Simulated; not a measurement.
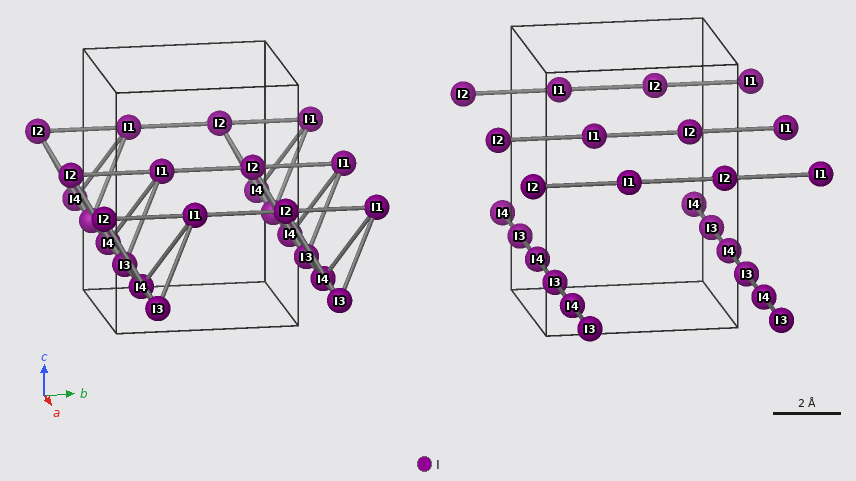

Two geometries of crystalline I (built on the random type) (coarse preliminary run), drawn at one scale. One is the start of a relaxation, the other its converged end. The picture is a ball-and-stick view of the cell of the calculation, repeated 2 × 1 × 1 with one cell outlined, seen slightly off an axis.

All numbers below come from an electronic-structure code, DFT PBE, scalar-relativistic, plane waves, PAW. (plane-wave cutoff 420 eV; k-point mesh 4 × 4 × 2; occupations gaussian; smearing width 0.1 eV; no spin polarisation; cell and atoms relaxed; force threshold 0.04 eV/Å; at most 70 steps)

Which one is relaxed?

Answer. The right one is the relaxed one. Case: random cell with space group P-4m2 (No. 115). Over 6 accepted moves (7 points after the start) the energy falls by 1.932 eV per cell of the calculation. Largest force component: 2.1 eV/Å at the start, 0.032 eV/Å at the end. Pressure: 6.82 GPa at the start and 0.10 GPa at the end. The SCF was repeated once at an unchanged geometry on a basis and grid sized afresh for the cell, which shifted the energy by 4.0 meV per cell of the calculation at most. The largest moves relative to the cell, 0.70 Å, are those of I1, I2, I3 and I4. I1 goes along +c. The volume changes by +21.5 %, with a = b 5.572 → 5.873 Å (+5.4 %), c 7.482 → 8.184 Å (+9.4 %). Some distances before and after: I1–I3 3.178 → 4.616 Å, I1–I2 2.786 → 2.943 Å. Near contacts open: I1–I3 (3.18 → 4.62 Å), I1–I4 (3.18 → 4.62 Å), I2–I3 (3.18 → 4.62 Å), I2–I4 (3.18 → 4.62 Å). The space group, which depends on the tolerance, stays P-4m2 (No. 115). The run took about 80 core-seconds on a shared host.

Limits of the set-up: the k-point mesh may be coarse for a cell with partly filled bands.
